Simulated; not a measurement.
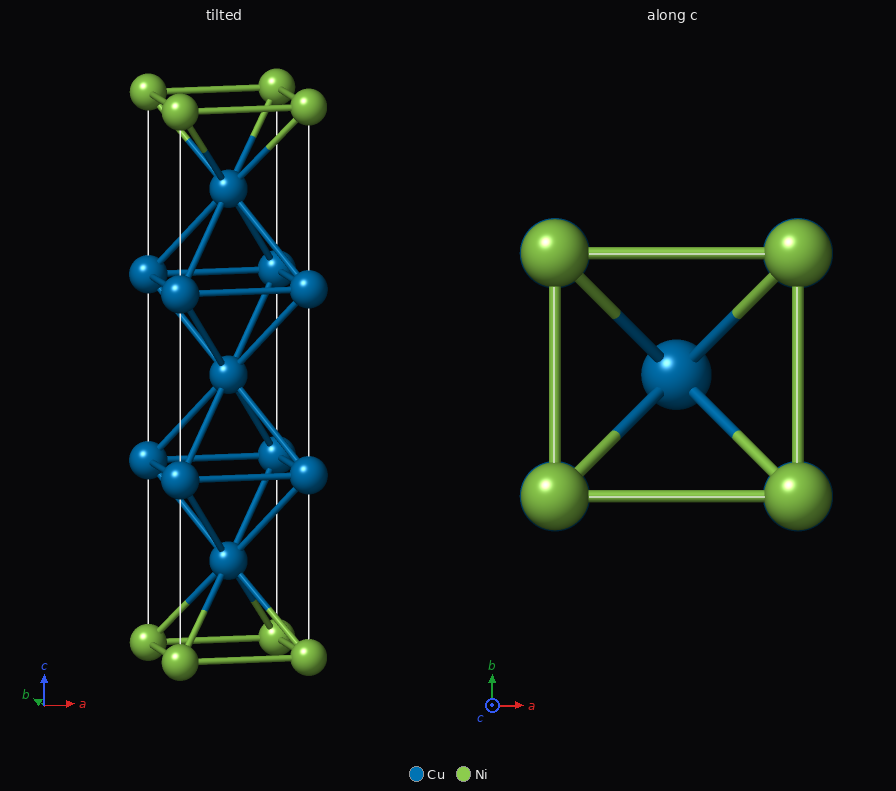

The crystal in a ball-and-stick representation, seen slightly off an axis and along the c axis. Lines trace the edges of the conventional unit cell. Cell: a = 2.56 Å, b = 2.56 Å, c = 10.76 Å, α = 90.00°, β = 90.00°, γ = 90.00°.

The model was built from a structure type filled with these elements by a generator (whether the compound takes this form wasn't checked). Earlier steps of the study, as a rule a relaxation of our own, may have changed the cell and positions, so they can lie some per cent off the listed ones. A calculation with the program used it as input.

**In words:**

This is Cu5Ni. It belongs to space group P4/mmm (No. 123) and has a primitive tetragonal lattice. Content of the cell: 5 Cu, 1 Ni (Z = 1). The Ni atoms are each bonded to eight Cu and four Ni in a cuboctahedral arrangement (about 2.5 Å to Cu, 2.6 Å to Ni). Cu takes three kinds of site: 2h with eight Cu and four Ni in a cuboctahedral arrangement (about 2.6 Å to Cu, 2.5 Å to Ni); 2g with twelve Cu in a cuboctahedral arrangement at about 2.6 Å; 1d with twelve Cu in a cuboctahedral arrangement at about 2.6 Å. The bonds build a three-dimensional framework.

The numbers come from DFT r2SCAN, scalar-relativistic, plane waves, PAW, using E_cut = 500 eV, 14×14×4 k-mesh, Gaussian smearing of 0.1 eV, no spin polarisation (a spin-restricted run, not always the ground state).

**Does it come out as a metal, or with a gap?**

No gap: in this calculation bands cross the Fermi level.

**What net charge does each kind of atom have (Bader)?**

Cu +0.01 e; Ni -0.05 e.

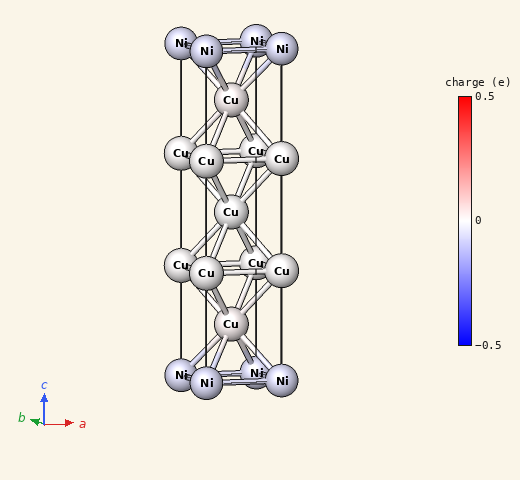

The atoms coloured by those charges. The run's cell of 6 atoms is drawn.

**Is this an equilibrium geometry for the method given?**

No. The largest force is 0.03 eV/Å, on Cu. The pressure is -6.8 GPa, so the cell would contract.
